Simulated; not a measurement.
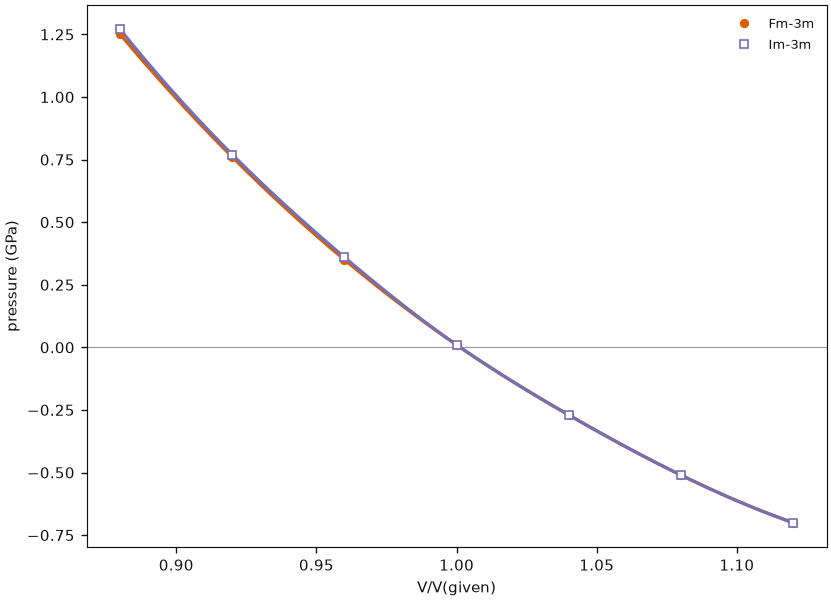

The plot gives the computed pressure against V/V(given), with one curve for each structure, for Na.

Method: plane-wave DFT, scalar-relativistic PAW made under PBE with cores redone for the functional, no dispersion; the given relaxed cell is scaled uniformly, energy at zero smearing counts from the unscaled cell, pressure at the given Fermi-Dirac smearing is positive in compression. Level: PBE, no spin polarisation.

| setting | value |
| --- | --- |
| wave cutoff | 420 eV |
| smearing width | 0.1 eV |
| k mesh | 17×17×17 |

V(given) differs: Fm-3m 37.09 Å³/atom, Im-3m 36.97 Å³/atom.

Question: For Fm-3m: how does the pressure vary with V/V(given)?

Answer: It falls from 1.25 GPa at V/V(given) 0.88 to −0.70 GPa at 1.12, and changes sign near 1.00.

Question: For Im-3m: how does the pressure vary with V/V(given)?

Answer: It falls from 1.27 GPa at V/V(given) 0.88 to −0.70 GPa at 1.12, and changes sign near 1.00.

Timing: 14 timed runs behind this (PBE equation of state) needed 2.5 to 4.6 s of wall time each (median 4.1 s), on one thread (processor not recorded). The program was a development build.
